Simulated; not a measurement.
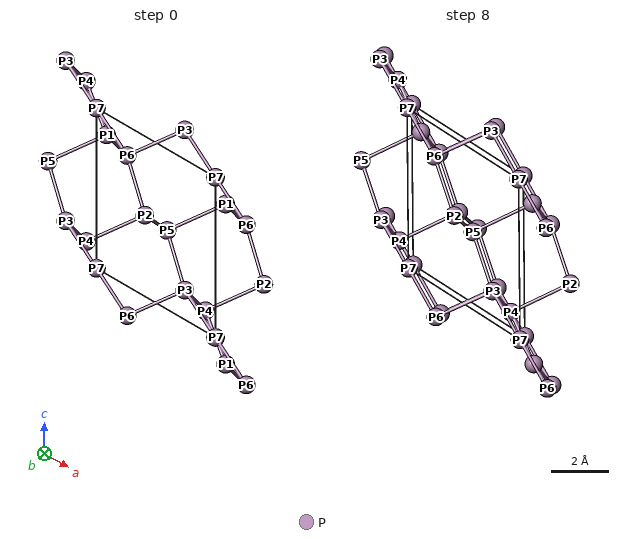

The structure of a crystal of P (a generated structure, set up in P-1) (coarse preliminary run) before (left) and after (right) a relaxation, at one scale.

The picture is a ball-and-stick view of the cell of the calculation, seen along the b axis.

These are results of an electronic-structure code, DFT PBE, scalar-relativistic, plane waves, PAW, not measurements. (plane-wave cutoff 420 eV; k-point mesh 4 × 4 × 4; occupations gaussian; smearing width 0.1 eV; no spin polarisation; cell and atoms relaxed; force threshold 0.04 eV/Å; at most 70 steps)

Question: Describe what moved and what it gained.

Answer: The largest moves relative to the cell, 0.092 Å, are those of P1 and P4. P4 goes roughly along [−3 −2 −3]. Cell: a 5.426 → 5.250 Å (−3.2 %), b 5.606 → 5.743 Å (+2.4 %), c 5.776 → 5.774 Å (0.0 %), α 99.4° → 97.2°, β 112.2° → 114.9°. Volume −2.2 %. Near-neighbour distances that change, for instance: P1–P5 2.312 → 2.362 Å, P3–P6 2.241 → 2.222 Å, P3–P7 2.316 → 2.322 Å, P1–P4 2.268 → 2.262 Å. Among the angles between lasting bonds that change: P3–P6–P7 98.2° → 92.9°, P1–P6–P7 94.5° → 97.2°, P2–P6–P7 158.2° → 160.4°. The space group stays P-1 (No. 2). The energy falls by 6.2 meV per atom in 6 accepted moves (8 points after the start). The largest force component goes from 0.15 to 0.035 eV/Å. The pressure goes from 0.32 to 0.02 GPa. The line search rejected the trial step at point 6 of the run, counted from 0. The SCF was repeated once at an unchanged geometry on a basis and grid sized afresh for the cell, which shifted the energy by 0.1 meV per atom at most. The run took 81 s on 1 thread of Arm Neoverse V1, on a shared host, peak memory 0.41 GiB.
